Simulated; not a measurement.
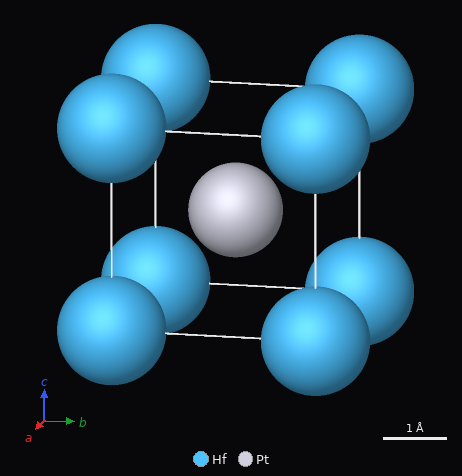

The structure above is drawn in spheres-only style and viewed slightly off an axis. The wireframe shows the conventional unit cell.

HfPt, caesium chloride (CsCl, B2) type, space group Pm-3m (No. 221), a = 3.333 Å, b = 3.333 Å, c = 3.333 Å, α = 90.00°, β = 90.00°, γ = 90.00°. The model was built from a structure type known for this compound. Earlier steps of the study may have refined or changed the cell and positions. It went into a calculation with the program.

This one geometry was computed with an electronic-structure code (DFT, plane waves, PAW) at five levels of theory: PBE with spin-orbit coupling, PBEsol, PBE, r2SCAN and LDA.

**Which level gives the highest pressure at this volume, and what does that say about its equilibrium volume?**

Highest: PBE with spin-orbit coupling (-0.4 GPa) and PBE (0.1 GPa), which points to the largest equilibrium volume. Lowest, with the smallest volume: LDA (-11.1 GPa). Levels within 0.5 GPa of each other can't be told apart.

**How does the band gap change with the level of theory?**

All levels give a metal.

**Collect the results in a table.**

| level | cutoff (eV) | k-mesh of the run's cell | gap (eV) | pressure (GPa) |
| --- | --- | --- | --- | --- |
| PBE with spin-orbit coupling | 420 | 10×10×10 | metal | -0.4 |
| PBEsol | 420 | 10×10×10 | metal | -6.6 |
| PBE | 420 | 10×10×10 | metal | 0.1 |
| r2SCAN | 500 | 10×10×10 | metal | -3.4 |
| LDA | 420 | 10×10×10 | metal | -11.1 |

Gaps are taken on the k-mesh or band path of each run.

Wall-clock times with 2 atoms in the input: PBE single point, 1.1 s; LDA single point, 1.6 s; PBEsol single point, 1.7 s; r2SCAN single point, 4.5 s; PBE single point with spin-orbit coupling, 15 s. They ran on 2 threads of Arm Neoverse V2. Launch command: `dft run input.yaml --threads 2 --pin off --max-ram 2662MiB --backend cpu --events-out ev --progress --plain --runs-dir out`. This isn't a like-for-like benchmark. The hosts were shared, and the program was a development build.
